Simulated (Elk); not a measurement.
**Run report: Sn, density-of-states calculation**

The run: density-of-states calculation of Sn (Fd-3m, 2 atoms in the cell). Method and program: DFT, LDA (Perdew-Wang), all-electron APW+lo, Dirac cores, scalar-relativistic bands, no spin polarisation (Elk 11.2.3 (patched build)).

The structure was built on a prototype by a generator; it need not be a known phase.

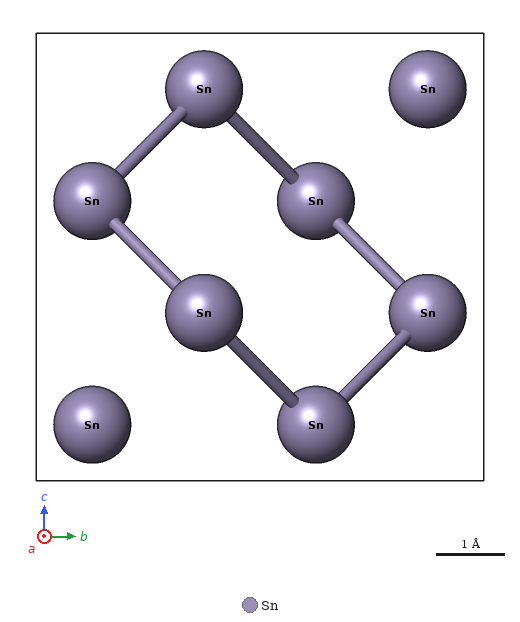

The input geometry (ball-and-stick view of the cell 4 times as large as that of the calculation, set on its symmetry axes, along the a axis). Near neighbours in the crystal (not all of them lie inside the picture): Sn has 4 Sn at 2.88 Å.

### Results in brief

- outcome: converged
- space group (tolerance 0.01 Å): Fd-3m (227)
- total energy: −12347.516394 hartree
- Fermi energy: 0.122278 hartree
- hardware: 1 thread of Arm Neoverse V1, 112 GiB of memory available, shared host
- wall time: 13 s
- peak memory: 0.06 GiB

### The input (elk.in)
```
tasks
  0
  10

xctype
  3

rgkmax
  7.0

gmaxvr
  12.0

lmaxapw
  8

lmaxo
  6

lmaxi
  3

nrmtscf
  1.5

nempty
  10

epspot
  1e-06

epsengy
  1e-05

maxscl
  120

lradstp
  4

swidth
  0.003

sppath
  './'

avec
  0.00000000000 6.29068339192 6.29068339192
  6.29068339192 0.00000000000 6.29068339192
  6.29068339192 6.29068339192 0.00000000000

atoms
  1
  'Sn.in'
  2
  0.875000000000 0.875000000000 0.875000000000   0.000 0.000 0.000
  0.125000000000 0.125000000000 0.125000000000   0.000 0.000 0.000

ngridk
  7 7 7

wplot
  150 100 1
  -0.45 0.75
```

Run as:
```bash
OMP_NUM_THREADS=1 elk
```

### Standard output
```
┌─────────────────────────────────┐
│ Elk code version 11.2.3 started │
└─────────────────────────────────┘

┌──────────────────┐
│ Current task : 0 │
└──────────────────┘

Info(findsymcrys): atomic basis shift (lattice) :
  0.5000000000      0.5000000000      0.5000000000
See GEOMETRY.OUT for new atomic positions

┌───────────────────┐
│ Current task : 10 │
└───────────────────┘

Info(writedos):
 Total density of states written to TDOS.OUT

 Partial density of states written to PDOS_Sss_Aaaaa.OUT
 for all species and atoms

 Spin-quantisation axis :    0.000000000       0.000000000       1.000000000

 Eigenvalues of a random matrix symmetrised with the site
 symmetries in the Yₗₘ basis written to ELMIREP.OUT for all
 species and atoms. Degenerate eigenvalues correspond to
 irreducible representations of each site symmetry group

 Interstitial density of states written to IDOS.OUT

 Fermi energy is at zero in plots

 DOS units are states/Hartree/unit cell

┌──────────────────┐
│ Elk code stopped │
└──────────────────┘
```

### INFO.OUT (set-up, first and last loops)
```
┌─────────────────────────┐
│ Elk code version 11.2.3 │
└─────────────────────────┘

All units are atomic (Hartree, Bohr, etc.)

┌─────────────────────────────────────────────────┐
│ Ground-state run starting from atomic densities │
└─────────────────────────────────────────────────┘

Lattice vectors :
   0.000000000       6.290683392       6.290683392
   6.290683392       0.000000000       6.290683392
   6.290683392       6.290683392       0.000000000

Reciprocal lattice vectors :
 -0.4994040326      0.4994040326      0.4994040326
  0.4994040326     -0.4994040326      0.4994040326
  0.4994040326      0.4994040326     -0.4994040326

Unit cell volume      :    497.8786223
Brillouin zone volume :   0.4982142279

Muffin-tin inner radius fraction :   0.1000000000E-01

Nuclei treated as point charges

Species : 1 (Sn)
 parameters loaded from : Sn.in
 name : tin
 nuclear charge    :   -50.00000000
 electronic charge :    50.00000000
 atomic mass :    216395.0922
 muffin-tin radius :    2.580000000
 number of radial points in muffin-tin :    897
 inner part over the whole radius :   0.9839056278E-02
 number on inner part of muffin-tin    :    645
 approximate nuclear radius :   0.8828114845E-04
 number of mesh points to nuclear radius :    336
 atomic positions (lattice), magnetic fields (Cartesian) :
  1 :   0.37500000  0.37500000  0.37500000    0.00000000  0.00000000  0.00000000
  2 :  -0.37500000 -0.37500000 -0.37500000    0.00000000  0.00000000  0.00000000

Total number of atoms per unit cell :    2
Total muffin-tin volume :    143.8724777
 ratio of muffin-tin to unit cell volume :   0.2889709886

Spin treatment :
 spin-unpolarised

Number of Bravais lattice symmetries :   48
Number of crystal symmetries         :   48
Crystal has inversion symmetry
Real symmetric eigensolver will be used

k-point grid :      7     7     7
k-point offset :    0.000000000       0.000000000       0.000000000
k-point set is reduced with full crystal symmetry group
Total number of k-points :       20

Muffin-tin radius times maximum |G+k| :    7.000000000
 using average radius
Maximum |G+k| for APW functions       :    2.713178295
Maximum (1/2)|G+k|²                   :    3.680668229
Maximum |G| for potential and density :    12.00000000
Constant for pseudocharge density :    8
 order of it for each species :   15
 order of it for pair densities of each species (exact exchange by exxq0 0: 15) :   10
Radial integration step length :    4

G-vector grid sizes :     35    35    35
Number of G-vectors :    14361

Maximum angular momentum used for
 APW functions            :    8
 outer part of muffin-tin :    6
 inner part of muffin-tin :    3

Total nuclear charge    :   -100.0000000
Total core charge       :    60.00000000
Total valence charge    :    40.00000000
Total excess charge     :    0.000000000
Total electronic charge :    100.0000000

Effective Wigner radius, rₛ :    1.059282075

Number of empty states         :     20
Total number of valence states :     41
Total number of core states    :     60

Third-order local-orbitals added for an l without core states : T
Total number of local-orbitals :     34

Exchange-correlation functional :      3     0     0
 Perdew-Wang/Ceperley-Alder, Phys. Rev. B 45, 13244 (1992)
 gradient requirement :    0
 local density approximation (LDA)

Smearing type :    3
 Fermi-Dirac
Smearing width :   0.3000000000E-02
Effective electronic temperature (K) :    947.3250744

Mixing type :    3
 Broyden mixing, J. Phys. A: Math. Gen. 17, L317 (1984)

Kohn-Sham potential initialised from atomic data

┌──────────────────────────────┐
│ Self-consistent loop started │
└──────────────────────────────┘

┌─────────────────┐
│ Loop number : 1 │
└─────────────────┘

Energies :
 Fermi                       :     0.42444716120273E-01
 sum of occupied eigenvalues :     -7471.4808550542
 electron kinetic            :      12992.684129753
 core electron kinetic       :      12517.679692020
 Coulomb                     :     -25020.676470993
 Coulomb potential           :     -20036.290937962
 nuclear-nuclear             :     -1070.3920604249
 electron-nuclear            :     -27883.681528875
 Hartree                     :      3933.3971183069
 Madelung                    :     -15002.531002012
 xc potential                :     -427.87404684468
 exchange                    :     -310.24722934035
 correlation                 :     -9.5714636539489
 electron entropic           :    -0.32590673298003E-03
 total energy                :     -12347.811360141

Charges :
 core                        :    60.00000000
 valence                     :    40.00000000
 interstitial                :    3.717631335
 muffin-tins (core leakage)
  species : 1 (Sn)
   atom 1                    :    48.14118433     (  0.7793957686E-04)
   atom 2                    :    48.14118433     (  0.7793957686E-04)
 total in muffin-tins        :    96.28236867
 total calculated charge     :    99.99981543
 total charge                :    100.0000000
 error                       :   0.1845714743E-03

┌─────────────────┐
│ Loop number : 2 │
└─────────────────┘

Energies :
 Fermi                       :     0.43149795556936E-01
 sum of occupied eigenvalues :     -7471.4452458935
 electron kinetic            :      12992.719732781
 core electron kinetic       :      12517.686000932
 Coulomb                     :     -25020.718234062
 Coulomb potential           :     -20036.288759716
 nuclear-nuclear             :     -1070.3920604249
 electron-nuclear            :     -27883.766572903
 Hartree                     :      3933.4403992661
 Madelung                    :     -15002.573854204
 xc potential                :     -427.87621895890
 exchange                    :     -310.24894952572
 correlation                 :     -9.5714944127830
 electron entropic           :    -0.32662660727475E-03
 total energy                :     -12347.819271845

Charges :
 core                        :    60.00000000
 valence                     :    40.00000000
 interstitial                :    3.717818355
 muffin-tins (core leakage)
  species : 1 (Sn)
   atom 1                    :    48.14109082     (  0.7790518600E-04)
   atom 2                    :    48.14109082     (  0.7790518600E-04)
 total in muffin-tins        :    96.28218164
 total calculated charge     :    99.99981540
 total charge                :    100.0000000
 error                       :   0.1846045375E-03

RMS change in Kohn-Sham potential (target) :   0.2526363919E-01 (  0.1000000000E-05)
Absolute change in total energy (target)   :   0.7911704288E-02 (  0.1000000000E-04)

[... loops left out ...]

┌──────────────────┐
│ Loop number : 16 │
└──────────────────┘

Energies :
 Fermi                       :     0.12227809321741
 sum of occupied eigenvalues :     -7465.3699430047
 electron kinetic            :      12995.222968184
 core electron kinetic       :      12518.543337297
 Coulomb                     :     -25022.833522584
 Coulomb potential           :     -20036.353421942
 nuclear-nuclear             :     -1070.3920604249
 electron-nuclear            :     -27887.899083943
 Hartree                     :      3935.4576217844
 Madelung                    :     -15004.656811613
 xc potential                :     -424.23948924681
 exchange                    :     -310.33268488641
 correlation                 :     -9.5727724410585
 electron entropic           :    -0.38227809908403E-03
 total energy                :     -12347.516394005

Charges :
 core                        :    60.00000000
 valence                     :    40.00000000
 interstitial                :    3.746976958
 muffin-tins (core leakage)
  species : 1 (Sn)
   atom 1                    :    48.12651152     (  0.7554019469E-04)
   atom 2                    :    48.12651152     (  0.7554019469E-04)
 total in muffin-tins        :    96.25302304
 total calculated charge     :    99.99980994
 total charge                :    100.0000000
 error                       :   0.1900587238E-03

RMS change in Kohn-Sham potential (target) :   0.4722301961E-08 (  0.1000000000E-05)
Absolute change in total energy (target)   :   0.5123300070E-05 (  0.1000000000E-04)

Convergence targets achieved

┌──────────────────┐
│ Loop number : 17 │
└──────────────────┘

Energies :
 Fermi                       :     0.12227809291549
 sum of occupied eigenvalues :     -7465.3699430225
 electron kinetic            :      12995.222968187
 core electron kinetic       :      12518.543337283
 Coulomb                     :     -25022.833522574
 Coulomb potential           :     -20036.353421966
 nuclear-nuclear             :     -1070.3920604249
 electron-nuclear            :     -27887.899083906
 Hartree                     :      3935.4576217568
 Madelung                    :     -15004.656811591
 xc potential                :     -424.23948924337
 exchange                    :     -310.33268488602
 correlation                 :     -9.5727724410053
 electron entropic           :    -0.38227810164420E-03
 total energy                :     -12347.516393993

Charges :
 core                        :    60.00000000
 valence                     :    40.00000000
 interstitial                :    3.746976963
 muffin-tins (core leakage)
  species : 1 (Sn)
   atom 1                    :    48.12651152     (  0.7554019462E-04)
   atom 2                    :    48.12651152     (  0.7554019462E-04)
 total in muffin-tins        :    96.25302304
 total calculated charge     :    99.99980994
 total charge                :    100.0000000
 error                       :   0.1900587252E-03

┌──────────────────────────────┐
│ Self-consistent loop stopped │
└──────────────────────────────┘

Wrote STATE.OUT
```

### File EVALCORE.OUT
```
Species :    1 (Sn), atom :    1
 n =  1, l =  0, k =  1 :   -1064.029165
 n =  2, l =  0, k =  1 :   -160.3734245
 n =  2, l =  1, k =  1 :   -149.8672380
 n =  2, l =  1, k =  2 :   -141.4030946
 n =  3, l =  0, k =  1 :   -30.69216497
 n =  3, l =  1, k =  1 :   -26.41773883
 n =  3, l =  1, k =  2 :   -24.87232174
 n =  3, l =  2, k =  2 :   -17.28839613
 n =  3, l =  2, k =  3 :   -16.96899400
 n =  4, l =  0, k =  1 :   -4.610941222

Species :    1 (Sn), atom :    2
 n =  1, l =  0, k =  1 :   -1064.029165
 n =  2, l =  0, k =  1 :   -160.3734245
 n =  2, l =  1, k =  1 :   -149.8672380
 n =  2, l =  1, k =  2 :   -141.4030946
 n =  3, l =  0, k =  1 :   -30.69216497
 n =  3, l =  1, k =  1 :   -26.41773883
 n =  3, l =  1, k =  2 :   -24.87232174
 n =  3, l =  2, k =  2 :   -17.28839613
 n =  3, l =  2, k =  3 :   -16.96899400
 n =  4, l =  0, k =  1 :   -4.610941222
```

### File LINENGY.OUT
```
Species : 1 (Sn), atom : 1
 APW functions :
  l = 0, energy derivative = 0 :   0.1500000000
  l = 1, energy derivative = 0 :   0.1500000000
  l = 2, energy derivative = 0 :   0.1500000000
  l = 3, energy derivative = 0 :   0.1500000000
  l = 4, energy derivative = 0 :   0.1500000000
  l = 5, energy derivative = 0 :   0.1500000000
  l = 6, energy derivative = 0 :   0.1500000000
  l = 7, energy derivative = 0 :   0.1500000000
  l = 8, energy derivative = 0 :   0.1500000000
 local-orbital functions :
  l.o. = 1, l = 0, energy derivative = 0 :   0.1500000000
  l.o. = 1, l = 0, energy derivative = 1 :   0.1500000000
  l.o. = 2, l = 1, energy derivative = 0 :   0.1500000000
  l.o. = 2, l = 1, energy derivative = 1 :   0.1500000000
  l.o. = 3, l = 2, energy derivative = 0 :   0.1500000000
  l.o. = 3, l = 2, energy derivative = 1 :   0.1500000000
  l.o. = 4, l = 1, energy derivative = 0 :   0.1500000000
  l.o. = 4, l = 1, energy derivative = 0 :   -2.990550293
  l.o. = 5, l = 2, energy derivative = 0 :   0.1500000000
  l.o. = 5, l = 2, energy derivative = 0 :  -0.6524171157

Species : 1 (Sn), atom : 2
 APW functions :
  l = 0, energy derivative = 0 :   0.1500000000
  l = 1, energy derivative = 0 :   0.1500000000
  l = 2, energy derivative = 0 :   0.1500000000
  l = 3, energy derivative = 0 :   0.1500000000
  l = 4, energy derivative = 0 :   0.1500000000
  l = 5, energy derivative = 0 :   0.1500000000
  l = 6, energy derivative = 0 :   0.1500000000
  l = 7, energy derivative = 0 :   0.1500000000
  l = 8, energy derivative = 0 :   0.1500000000
 local-orbital functions :
  l.o. = 1, l = 0, energy derivative = 0 :   0.1500000000
  l.o. = 1, l = 0, energy derivative = 1 :   0.1500000000
  l.o. = 2, l = 1, energy derivative = 0 :   0.1500000000
  l.o. = 2, l = 1, energy derivative = 1 :   0.1500000000
  l.o. = 3, l = 2, energy derivative = 0 :   0.1500000000
  l.o. = 3, l = 2, energy derivative = 1 :   0.1500000000
  l.o. = 4, l = 1, energy derivative = 0 :   0.1500000000
  l.o. = 4, l = 1, energy derivative = 0 :   -2.990550293
  l.o. = 5, l = 2, energy derivative = 0 :   0.1500000000
  l.o. = 5, l = 2, energy derivative = 0 :  -0.6524171157
```

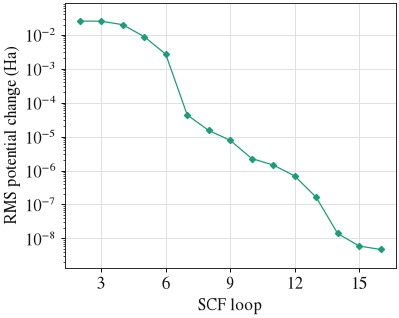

Convergence of the self-consistent field: RMS potential change against the SCF loop. The residual falls at every step.

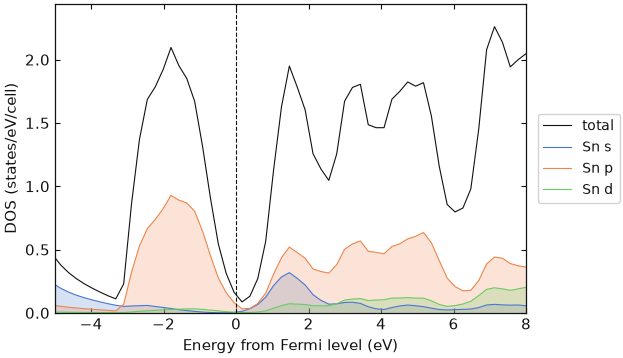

Density of states (resolved by atom and angular momentum inside the muffin-tin spheres), with energies from the Fermi level.
